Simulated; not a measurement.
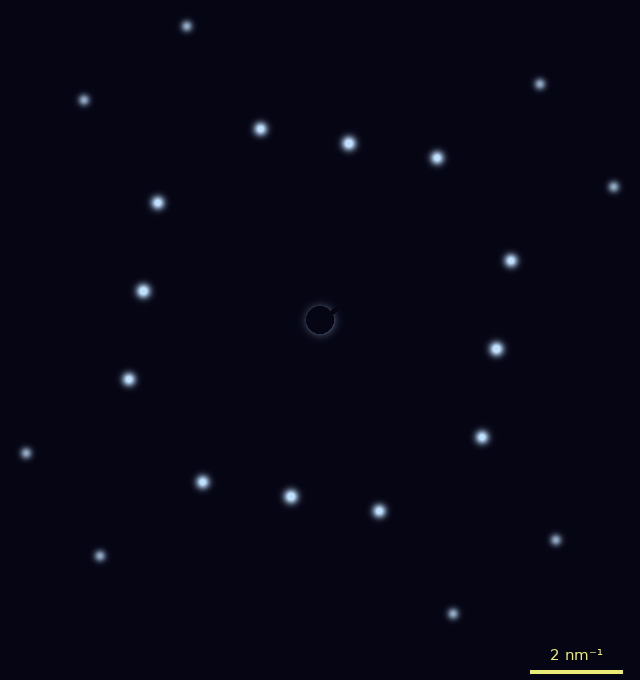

Simulated selected-area electron diffraction pattern (200 kV, kinematic approximation, thin crystal, B = 0.3 Å² for all atoms).

It belongs to Al, space group Pm-3n (No. 223), a = 5.10 Å. Structure: coordinates from a relaxation with DFT, PBEsol, plane waves (420 eV) with PAW, scalar-relativistic; the starting structure was generated, so it need not be a known form of this composition.

> Measure the pattern against the scale bar and name the zone.

The spots form a square net with both shortest vectors at d = 5.10 Å, 90.0° apart. They index as 1 0 0 (itself extinct) and 0 1 0 (itself extinct), so the zone axis is [001] (or an equivalent direction of <001>).

> Which reflections of this zone are missing, and why?

A screw axis and a glide plane both extinguish reflections such as 0 1 0, 1 0 0, 0 3 0; reflections such as 1 -1 0, 1 1 0, 2 -2 0 are allowed by the space group alone, but for these atoms absent or too weak to see. In a thicker crystal double diffraction can put intensity into those places emptied by glide planes or screw axes that lie on the net of the visible spots, but never into those emptied by centring.

Time and hardware: a run of the PBEsol relaxation behind this (8 atoms in its input) took 1.1 s of wall time on 4 threads of Intel Xeon Platinum 8259CL (Skylake/Cascade Lake), with a peak memory of 0.46 GiB. Command: `dft run input.yaml --threads 4 --pin off --max-ram 8192MiB --backend cpu --events-out ev --progress --plain --runs-dir out`. The host was shared, and the program was a development build.
